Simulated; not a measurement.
## What a change does: single-point calculation on TlNiF$_{3}$

System: TlNiF$_{3}$ (Pm-3m, 5 atoms in the cell).
Method of the first run: DFT with PBE, PAW plane waves, Ueff = 5.31 eV on Ni d, spin-polarised.

The structure is a generated one, with these elements put on the sites of a known structure type; it need not be a known phase. Text and figures count atoms from 1; the logs count them from 0 in places.

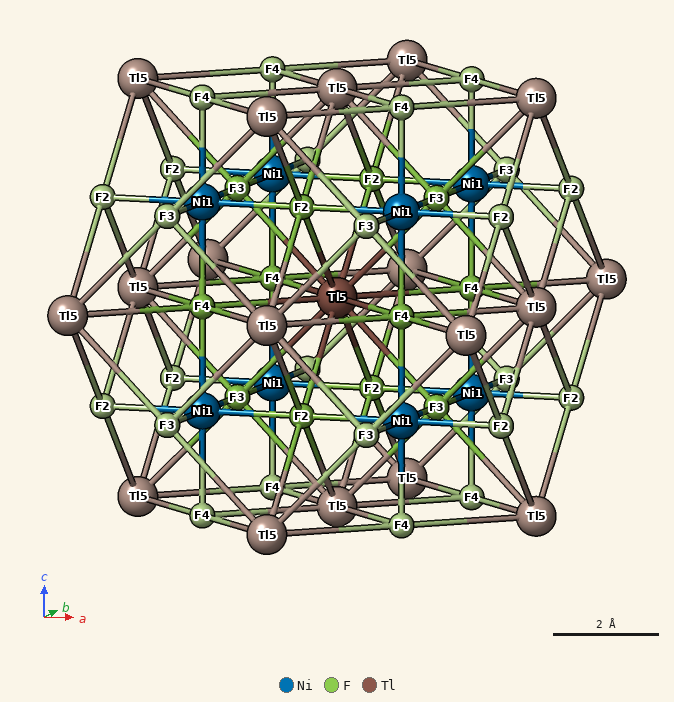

**Figure 1.** The structure as given in the input (ball-and-stick view of the cell of the calculation, seen slightly off an axis; neighbours outside the cell are drawn fainter; atoms are numbered from 1 in the order of the input).

Input, the first run:
```yaml
crystal:
  lattice:
    - [4.02800969, 0.0, 0.0]
    - [0.0, 4.02800969, 0.0]
    - [0.0, 0.0, 4.02800969]
  atoms:
    - { symbol: Ni, position: [0.0, 0.0, 0.0], spin: 1.8 }
    - { symbol: F, position: [0.5, 0.0, 0.0] }
    - { symbol: F, position: [0.0, 0.5, 0.0] }
    - { symbol: F, position: [0.0, 0.0, 0.5] }
    - { symbol: Tl, position: [0.5, 0.5, 0.5] }
kpoints:
  mp_grid: { grid: [5, 5, 5], shift: [0, 0, 0] }
magnetization:
  spin_polarized: true
scf:
  occupations: { method: gaussian, width: 0.0691 }
hamiltonian:
  pseudopotentials: { kind: paw }
  xc: pbe
  hubbard:
    projectors: all-electron-ortho-atomic
    sites: [{ species: Ni, l: d, u_eff: 5.31 }]
basis:
  ecutwfc: 420
output:
  forces: true
  stress: true
  eigenvalues: true
```

Launched with:
```bash
dft run input.yaml --threads 1 --pin off --max-ram 2560MiB --backend cpu --events-out ev --progress --plain --runs-dir out
```

Hardware: 1 thread of Arm Neoverse V2, 24 GiB of memory available, shared host.

Output, shortened to warnings, some set-up lines, iterations and results (the first run):
```
Basis set: ecut = 420 eV, 1309 PW (Γ), exchange–correlation on 54×54×54 points (8 copies of the dense FFT grid, shifted against one another)
Symmetry: 48 space group operations
k-points: 10 of 125
Initial density: superposition of atomic densities (chi_scale 0.1, normalization cell, long waves kept (reshape's long-wave potential 0.05 eV rms))
[...]
SCF iter   1: F=—  HF=-19723.755748 eV  |F-HF|=—  |Δ(HF+E_count)|=         —  Δρ=3.00e-1 (↑1.41e-1 ↓3.00e-1)  dr2=9.48e1  dr2_m=5.76e0  M=0.253 μB ∫|m|=0.296 μB  β_m=0.30  …
SCF iter   2: F=—  HF=-19707.256177 eV  |F-HF|=—  |Δ(HF+E_count)|=    1.65e1  Δρ=5.35e-2 (↑4.07e-2 ↓5.35e-2)  dr2=4.20e0  dr2_m=1.96e-1  M=1.168 μB ∫|m|=1.171 μB  β_m=0.30  …
SCF iter   3: F=—  HF=-19706.545918 eV  |F-HF|=—  |Δ(HF+E_count)|=   7.10e-1  Δρ=5.39e-2 (↑3.07e-2 ↓5.39e-2)  dr2=1.41e0  dr2_m=6.32e-1  M=1.777 μB ∫|m|=1.786 μB  β_m=1.00  …
SCF iter   4: F=—  HF=-19706.837884 eV  |F-HF|=—  |Δ(HF+E_count)|=   2.92e-1  Δρ=2.18e-2 (↑1.87e-2 ↓2.18e-2)  dr2=2.76e-1  dr2_m=1.60e-1  M=2.000 μB ∫|m|=2.021 μB  β_m=1.00  …
SCF iter   5: F=—  HF=-19707.457341 eV  |F-HF|=—  |Δ(HF+E_count)|=   6.19e-1  Δρ=1.04e-2 (↑4.90e-3 ↓1.04e-2)  dr2=1.11e-1  dr2_m=1.26e-2  M=2.000 μB ∫|m|=2.028 μB  β_m=1.00  …
[... 6 lines ...]
SCF iter  12: F=—  HF=-19708.395825 eV  |F-HF|=—  |Δ(HF+E_count)|=   1.64e-5  Δρ=4.27e-5 (↑3.20e-5 ↓4.27e-5)  dr2=3.46e-6  dr2_m=2.95e-7  M=2.000 μB ∫|m|=2.025 μB  β_m=0.92  …
SCF iter  13: F=—  HF=-19708.395825 eV  |F-HF|=—  |Δ(HF+E_count)|=   7.52e-8  Δρ=1.11e-5 (↑1.11e-5 ↓9.62e-6)  dr2=2.48e-7  dr2_m=3.03e-9  M=2.000 μB ∫|m|=2.025 μB  β_m=0.96  …
SCF iter  14: F=-19708.395825 eV  HF=-19708.395825 eV  |F-HF|=4.30e-9  |Δ(HF+E_count)|=   6.44e-8  Δρ=1.94e-6 (↑1.34e-6 ↓1.94e-6)  dr2=4.47e-9  dr2_m=3.60e-10  M=2.000 μB …
SCF 1 converged in 14 iterations: F = -19708.395825 eV  dr2 = 4.47e-9
SCF iter   1: F=—  HF=-19708.395825 eV  |F-HF|=—  |Δ(HF+E_count)|=         —  Δρ=1.93e-6 (↑1.34e-6 ↓1.93e-6)  dr2=4.46e-9  dr2_m=3.59e-10  M=2.000 μB ∫|m|=2.025 μB  …
preconditioner: auto → Resta (q_TF=auto, 2.626 Å⁻¹)  ε∞=4.8  [insulator: Δε(μ)=3.003 eV  Ē_g=15.700 eV  σ=0.069 eV  W_gap=1.00  n_scr=18 (ndim 8)  ℏωp=30.5 eV  f_vac=0.013  D(μ)=0.00/eV (n_scr^D=0)  ε∞_Penn≈4.8]
spin=Collinear: Resta preconditioning applied to the charge; magnetization (m = ρ↑ − ρ↓) channel mixes plain (no charge-response kernel on spin).
an SCF along what the orbitals of the run's state read of its open shells (or to have them read: on a GPU, or by another smearing), with 40 of the crystal's symmetry operations given up (21 k-points in place of 10), reached no lower state that the run goes on to. This is no proof of a minimum
SCF converged after 14 iterations
Magnetization: 2.0000 μB (27.0000 up, 25.0000 down)
Absolute magnetization: 2.0242 μB (∫|ρ↑−ρ↓|, with the PAW one-centre terms)
Spin contamination: 0.0013 ħ² per cell (⟨S²⟩ above its minimum at these occupations)
Per-site moments (μB) at R_I (Å): [(1.7610934187564709, 0.8307769985625001), (0.05143495048902561, 0.8307769985625001), (0.05143495048902614, 0.8307769985625001), (0.05143495048902566, 0.8307769985625001), (-0.0006494842056546447, 1.174896098674701)]
Free energy (F): -19708.395825 eV
Harris-Foulkes:  -19708.395825 eV  (|F-HF|=4.30e-9)
Internal energy: -19708.395825 eV  (E = F + TS)
E sigma→0 (E₀):  -19708.395825 eV
Fermi energy:    9.209989 eV
--- Per-component energies (eV) ---
  E_band       = -507.255108
  E_kinetic    = 1226.333875
  E_local      = -7150.932490  (includes V_loc(G=0)·N_el)
  E_nonlocal   = 1182.464678
  E_hartree    = 2902.457334
  E_xc         = -553.510450
  E_vxc        = -555.867607  (∫ρ·V_xc dr)
  E_hubbard    = 0.489322  (on-site DFT+U / exact-exchange correction)
  E_vhub       = -20.729235  (the Hubbard potential's part of the band-sum identity)
  E_paw        = -12394.850410  (= ΣΔE_a)
  E_vpaw       = -993.443729  (= ΣTr[D̂ρ^β])
  E_aug_tail   = 0.007204  (compensation charges beyond the density's cutoff)
  E_ewald      = -4920.854888
  E_smearing   = -0.000000  (= −TS)
  E_closure    = 0.000000  (closes the sum)
  Σ components = -19708.395825   (vs F -19708.395825, Δ=0.00e0)
--- Forces (eV/Å), atoms counted from 1 ---
  atom   1  Ni    -0.00000000     0.00000000     0.00000000
  atom   2  F      0.00000000    -0.00000000    -0.00000000
  atom   3  F      0.00000000    -0.00000000    -0.00000000
  atom   4  F      0.00000000    -0.00000000    -0.00000000
  atom   5  Tl     0.00000000     0.00000000    -0.00000000
  max |Σ_I F_I| component: 7.44e-29 eV/Å
--- Stress (GPa, compression-positive) ---
       10.130398       0.000000      -0.000000
        0.000000      10.130398       0.000000
        0.000000       0.000000      10.130398
  P = ⅓ Tr σ = 10.1304 GPa (101.304 kbar)
[...]
```

For the second run the input was changed thus:
```diff
+  mixing: { preconditioner: resta }
+  dispersion: d3bj
```

What does this change do to the results?

The total energies belong to different models, so their difference says nothing on which is more stable or more accurate. The pressure goes from 10.13 to 8.24 GPa. The dispersion correction adds attraction between all atoms, which pulls the cell inwards and lowers the pressure.

Output, shortened to warnings, some set-up lines, iterations and results (the second run):
```
Basis set: ecut = 420 eV, 1309 PW (Γ), exchange–correlation on 54×54×54 points (8 copies of the dense FFT grid, shifted against one another)
Symmetry: 48 space group operations
k-points: 10 of 125
Initial density: superposition of atomic densities (chi_scale 0.1, normalization cell, long waves kept (reshape's long-wave potential 0.05 eV rms))
[...]
SCF iter   1: F=—  HF=-19724.614708 eV  |F-HF|=—  |Δ(HF+E_count)|=         —  Δρ=3.00e-1 (↑1.41e-1 ↓3.00e-1)  dr2=9.48e1  dr2_m=5.76e0  M=0.253 μB ∫|m|=0.296 μB  β_m=0.30  …
SCF iter   2: F=—  HF=-19714.939760 eV  |F-HF|=—  |Δ(HF+E_count)|=    9.67e0  Δρ=3.27e-1 (↑1.01e-1 ↓3.27e-1)  dr2=8.96e1  dr2_m=9.51e0  M=3.625 μB ∫|m|=3.699 μB  β_m=1.00  …
SCF iter   3: F=—  HF=-19703.522781 eV  |F-HF|=—  |Δ(HF+E_count)|=    1.14e1  Δρ=1.13e-1 (↑8.28e-2 ↓1.13e-1)  dr2=1.22e0  dr2_m=5.21e0  M=1.999 μB ∫|m|=2.009 μB  β_m=0.30  …
SCF iter   4: F=—  HF=-19706.495715 eV  |F-HF|=—  |Δ(HF+E_count)|=    2.97e0  Δρ=6.82e-2 (↑5.81e-2 ↓6.82e-2)  dr2=3.02e-1  dr2_m=2.12e0  M=2.000 μB ∫|m|=2.023 μB  β_m=0.30  …
SCF iter   5: F=—  HF=-19707.945907 eV  |F-HF|=—  |Δ(HF+E_count)|=    1.45e0  Δρ=4.19e-2 (↑3.98e-2 ↓4.19e-2)  dr2=4.30e-2  dr2_m=9.58e-1  M=2.000 μB ∫|m|=2.024 μB  β_m=0.30  …
[... 8 lines ...]
SCF iter  14: F=—  HF=-19709.254786 eV  |F-HF|=—  |Δ(HF+E_count)|=   9.86e-8  Δρ=5.22e-5 (↑5.06e-5 ↓5.22e-5)  dr2=2.04e-6  dr2_m=6.96e-7  M=2.000 μB ∫|m|=2.026 μB  β_m=0.53  …
SCF iter  15: F=-19709.254785 eV  HF=-19709.254785 eV  |F-HF|=2.21e-8  |Δ(HF+E_count)|=   5.92e-7  Δρ=1.09e-5 (↑1.09e-5 ↓1.04e-5)  dr2=5.66e-9  dr2_m=6.37e-8  M=2.000 μB …
SCF iter  16: F=-19709.254785 eV  HF=-19709.254785 eV  |F-HF|=1.38e-9  |Δ(HF+E_count)|=   3.64e-8  Δρ=1.44e-6 (↑1.23e-6 ↓1.44e-6)  dr2=1.73e-9  dr2_m=6.49e-10  M=2.000 μB …
SCF 1 converged in 16 iterations: F = -19709.254785 eV  dr2 = 1.73e-9
SCF iter   1: F=—  HF=-19709.254785 eV  |F-HF|=—  |Δ(HF+E_count)|=         —  Δρ=1.44e-6 (↑1.22e-6 ↓1.44e-6)  dr2=1.73e-9  dr2_m=6.44e-10  M=2.000 μB ∫|m|=2.026 μB  …
preconditioner: resta → Resta (q_TF=auto, 2.626 Å⁻¹)  ε∞=4.8, the Penn estimate 4.766028603697125  [insulator: Δε(μ)=3.003 eV  Ē_g=15.700 eV  σ=0.069 eV  W_gap=1.00  ℏωp=30.5 eV]
spin=Collinear: Resta preconditioning applied to the charge; magnetization (m = ρ↑ − ρ↓) channel mixes plain (no charge-response kernel on spin).
an SCF along what the orbitals of the run's state read of its open shells (or to have them read: on a GPU, or by another smearing), with 40 of the crystal's symmetry operations given up (21 k-points in place of 10), reached no lower state that the run goes on to. This is no proof of a minimum
SCF converged after 16 iterations
Magnetization: 2.0000 μB (27.0000 up, 25.0000 down)
Absolute magnetization: 2.0242 μB (∫|ρ↑−ρ↓|, with the PAW one-centre terms)
Spin contamination: 0.0013 ħ² per cell (⟨S²⟩ above its minimum at these occupations)
Per-site moments (μB) at R_I (Å): [(1.7610938971654049, 0.8307769985625001), (0.05143747638859153, 0.8307769985625001), (0.05143747638859119, 0.8307769985625001), (0.05143747638859148, 0.8307769985625001), (-0.0006496995887535176, 1.174896098674701)]
Free energy (F): -19709.254785 eV
Harris-Foulkes:  -19709.254785 eV  (|F-HF|=1.38e-9)
Internal energy: -19709.254785 eV  (E = F + TS)
E sigma→0 (E₀):  -19709.254785 eV
Fermi energy:    9.209995 eV
--- Per-component energies (eV) ---
  E_band       = -507.255372
  E_kinetic    = 1226.334261
  E_local      = -7150.932491  (includes V_loc(G=0)·N_el)
  E_nonlocal   = 1182.464755
  E_hartree    = 2902.457125
  E_xc         = -553.510451
  E_vxc        = -555.867608  (∫ρ·V_xc dr)
  E_hubbard    = 0.489320  (on-site DFT+U / exact-exchange correction)
  E_vhub       = -20.729227  (the Hubbard potential's part of the band-sum identity)
  E_paw        = -12394.850661  (= ΣΔE_a)
  E_vpaw       = -993.445746  (= ΣTr[D̂ρ^β])
  E_aug_tail   = 0.007204  (compensation charges beyond the density's cutoff)
  E_ewald      = -4920.854888
  E_disp       = -0.858960  (pairwise vdW)
  E_smearing   = -0.000000  (= −TS)
  E_closure    = 0.000000  (closes the sum)
  Σ components = -19709.254785   (vs F -19709.254785, Δ=0.00e0)
--- Forces (eV/Å), atoms counted from 1 ---
  atom   1  Ni    -0.00000000     0.00000000    -0.00000000
  atom   2  F      0.00000000    -0.00000000     0.00000000
  atom   3  F      0.00000000    -0.00000000     0.00000000
  atom   4  F      0.00000000    -0.00000000     0.00000000
  atom   5  Tl     0.00000000    -0.00000000     0.00000000
  max |Σ_I F_I| component: 5.29e-29 eV/Å
--- Stress (GPa, compression-positive) ---
        8.238246       0.000000       0.000000
        0.000000       8.238246       0.000000
        0.000000       0.000000       8.238246
  P = ⅓ Tr σ = 8.2382 GPa (82.382 kbar)
[...]
```

The two runs side by side:

```csv
quantity,the first run,the second run
outcome,converged,converged
free energy per atom (eV),−3941.6792,−3941.8510
gap on the mesh (eV),3.00,3.00
net moment of the cell (μB),2.00,2.00
absolute moment of the cell (μB),2.02,2.02
pressure (GPa),10.13,8.24
largest force (eV/Å),0.000,0.000
irreducible k-points,10,10
plane waves at Γ,1309,1309
wall time (shared host),8.8 s,9.5 s
```

For both runs: Spin–orbit coupling is left out, which matters for Tl. For the first run: The cell is under a pressure of 10.1 GPa at this level, so it is not at its volume of zero pressure. For the second run: The cell is under a pressure of 8.2 GPa at this level, so it is not at its volume of zero pressure.
